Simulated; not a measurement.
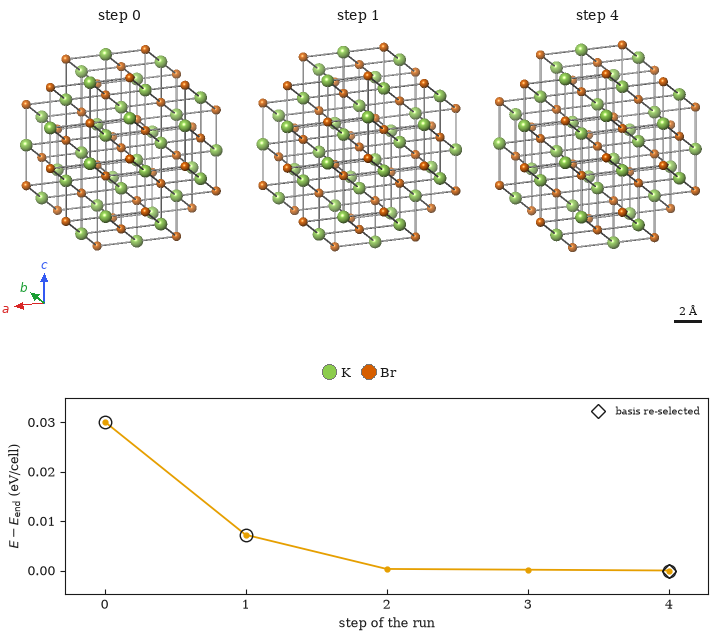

Frames of a relaxation of crystalline KBr (built on the rocksalt type), marked on the history of the run. A ball-and-stick model of the conventional cell (4 times the calculation's cell), seen from a free direction. Lengths and directions refer to the drawn axes.

Method: DFT, PBE, plane waves, PAW.

Input
```yaml
crystal:
  lattice:
    - [0.0, 3.250018, 3.250018]
    - [3.250018, 0.0, 3.250018]
    - [3.250018, 3.250018, 0.0]
  atoms:
    - { symbol: K, position: [0.0, 0.0, 0.0] }
    - { symbol: Br, position: [0.5, 0.5, 0.5] }
kpoints:
  mp_grid: { grid: [6, 6, 6] }
hamiltonian:
  xc: pbe
scf:
  occupations: { method: fermi_dirac, width: 0.02 }
relax:
  f_tol: 0.005
  cell: {}
output:
  write_density: true
  write_potential: true
  elf: true
  volumetric_format: npy
```

Run as
```bash
dft run input.yaml --threads 4 --pin off --max-ram 7372MiB --backend cpu --events-out ev --progress --plain --runs-dir out
```

**Describe the path.**

The energy falls by 30.1 meV per cell of the calculation in 3 accepted moves (4 points after the start). All forces vanish by symmetry, so only the cell relaxes. The pressure goes from 1.57 to 0.01 GPa. The SCF was repeated once at an unchanged geometry on a basis and grid sized afresh for the cell, which shifted the energy by 0.2 meV per cell of the calculation at most. No atom moves by more than 0.005 Å relative to the cell. The volume changes by +9.7 %, with a = b = c 6.500 → 6.705 Å (+3.1 %). Among the contacts that change: K1–Br2 3.250 → 3.352 Å. The space group stays Fm-3m (No. 225). Cost: 1.9 s on 4 threads of Arm Neoverse V2, on a shared host, peak memory 0.32 GiB. Energy changes below include the shifts from bases selected anew. From step 0 to 1: volume +4.8 %, energy −22.9 meV per cell of the calculation. From step 1 to 4: volume +4.7 %, energy −7.2 meV per cell of the calculation.

```
step  E − E(0), meV/atom  pressure, GPa  volume, Å³/atom                      note
   0                0.00           1.57           34.329                          
   1              -11.45           0.70           35.978                          
   2              -14.91           0.10           37.421                          
   3              -14.99           0.01           37.673                          
   4              -15.07           0.01           37.673  same geometry, new basis
```
